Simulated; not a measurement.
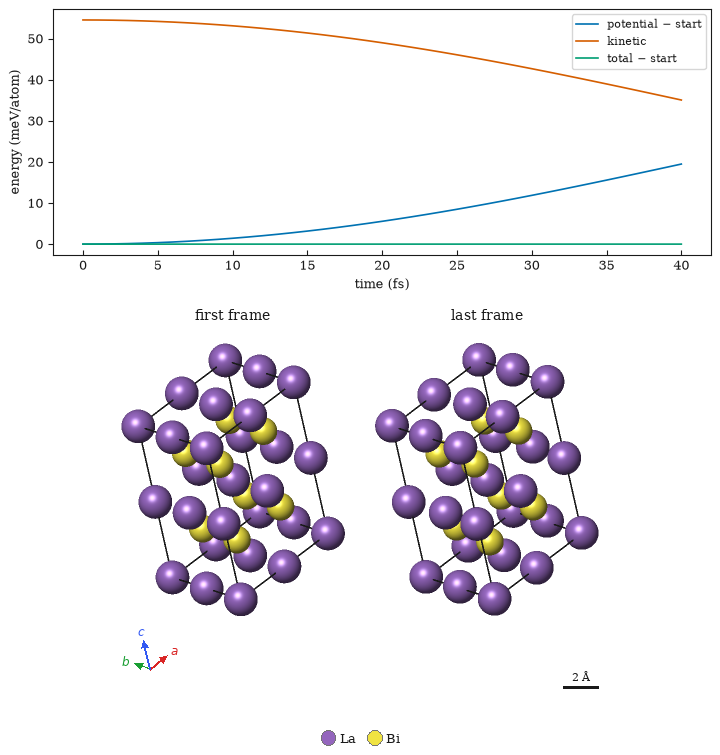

A Born-Oppenheimer molecular dynamics run of a 16-atom cell of LaBi (built on the rocksalt type), 40 fs long. Style: spheres-only. Shown: the reduced simulation cell, slightly off an axis. Lengths and directions refer to the drawn axes.

Computed with DFT, PBE, plane waves, PAW. Set-up: plane-wave cutoff 420 eV; k-point mesh 2 × 2 × 2; Fermi-Dirac smearing 0.039 eV; constant energy (NVE); velocities drawn for 450 K; time step 1 fs.

**Check the integration.**

The total energy stays between 0 and 0.0016 meV per atom of its start. A straight-line fit has a slope that amounts to +0.0016 meV per atom over 40 fs (under 0.1 % of the mean kinetic energy), its mean offset in the second half is under 0.1 %, and the ripple about the line is under 0.1 % of the kinetic energy's fluctuation. With a drift under 2 % and a ripple under 7 %, the integration is accurate. Over the second half the temperature averages 350 K (spread ±35 K). The potential energy still changes at the end, so equilibrium isn't shown. The potential energy in the second half lies on average 12.1 meV per atom above the first frame.

Cost: 5.5 min on 4 threads of Arm Neoverse V1, on a shared host, peak memory 2.4 GiB.
